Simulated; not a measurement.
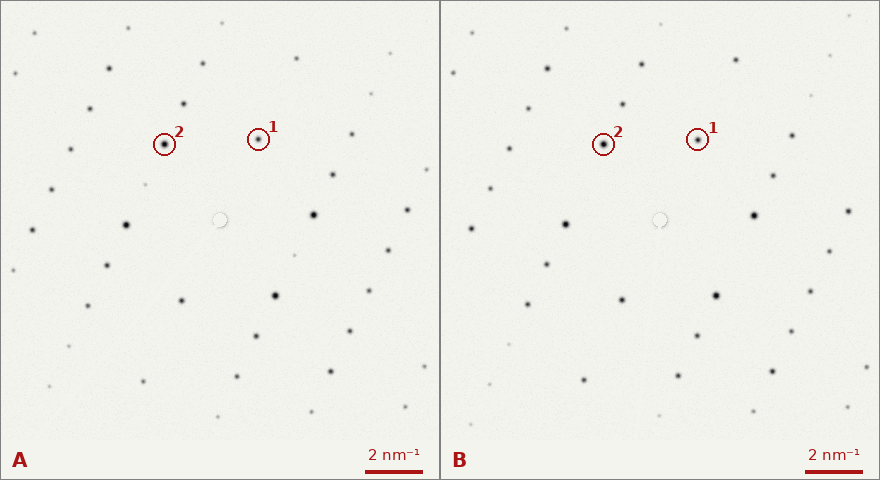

Kinematic electron diffraction patterns (120 kV, B = 0.5 Å², same scale) along [101] of the run's own cell, for the start and the end of one relaxation of Cd2S with the program, DFT r2SCAN, scalar-relativistic, plane waves, PAW. k mesh 6×6×10. The start is a generated model structure, and the relaxation ends in the nearest stationary point of its symmetry, not necessarily the ground state. Spot 1 is 0 -2 0 and spot 2 is 1 -1 -1 in both.

Start structure:

```
CELL_PARAMETERS angstrom
6.32610 0.00000 0.00000
0.00000 6.32610 0.00000
0.00000 0.00000 4.07465
ATOMIC_POSITIONS crystal
Cd 0.30600 0.30600 0.00000
Cd 0.19400 0.80600 0.50000
Cd 0.69400 0.69400 0.00000
Cd 0.80600 0.19400 0.50000
S 0.00000 0.00000 0.00000
S 0.50000 0.50000 0.50000
```

Question: Which pattern belongs to the start structure, and which to the relaxed one?

Answer: A is the start: its cell gives d(1) = 3.163 Å, d(2) = 3.012 Å and an angle of 61.6°. B is the relaxed structure, with d(1) = 3.191 Å (+0.9 %), d(2) = 2.997 Å (-0.5 %) and 62.0°.

Question: Name reflections whose intensity changes strongly on relaxation.

Answer: 0 4 0 goes from 6.9 to 19 % of the strongest spot; 1 -3 -1 goes from 12 to 22 % of the strongest spot.

Question: Summarise the relaxation behind the change.

Answer: The volume changed by +0.2 % to 27.22 Å³ an atom; with the mean shift removed, the atoms moved by up to 0.10 Å relative to the cell; the space group stayed P4_2/mnm (No. 136); the free energy fell by 12 meV an atom. Relaxed cell: a = 6.383 Å, b = 6.383 Å, c = 4.009 Å, α = 90.00°, β = 90.00°, γ = 90.00°.

Timing: the r2SCAN cell relaxation behind this (6 atoms in its input) took 4.2 min of wall time on one thread of Arm Neoverse V2, with a peak memory of 0.96 GiB. Launch command: `dft run input.yaml --threads 1 --pin off --max-ram 2560MiB --backend cpu --events-out ev --progress --plain --runs-dir out`. The host was shared with other jobs. The program was a development build.
